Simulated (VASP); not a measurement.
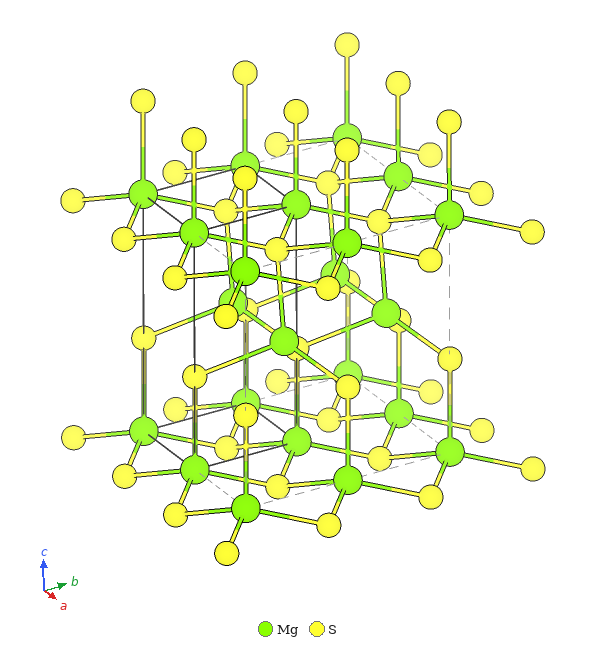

Ball-and-stick representation of a periodic structure, projected slightly off an axis. The drawing covers 2×2×1 cells, and the solid lines enclose one unit cell. A few atoms beyond the faces are included.

MgS, a = 3.94 Å, b = 3.95 Å, c = 6.40 Å, α = 90.63°, β = 90.51°, γ = 117.93°.

Results below were computed with VASP 6.6.1, DFT, PBE, plane waves, PAW; the settings were 520 eV cutoff, a 6×6×4 k-point grid, Fermi-Dirac smearing of 0.02 eV.

### What is the band gap, if any?

An insulator at this level, with a gap of 3.45 eV, direct.

### How far is the cell from zero pressure?

The computed pressure is 7.2 GPa (compressed: it would expand). The stress isn't hydrostatic: its largest component is 12.7 GPa in size.

It goes back to a structure type filled with these elements by a generator (whether the compound takes this form wasn't checked). Earlier steps of the study may have refined or changed the cell and positions. VASP was used for an electronic-structure calculation on it.

At this level of theory the cell isn't at rest (compressed, at 7 GPa and force components up to 4.6 eV/Å), so its distances can differ from those at equilibrium, the more so the softer the solid.

Run time: the PBE single point behind this (4 atoms in its input) took 43 s of wall time on one MPI rank of Intel Xeon 6975P-C. The command was `mpirun -np 1 vasp_std`. The host was shared with other jobs.
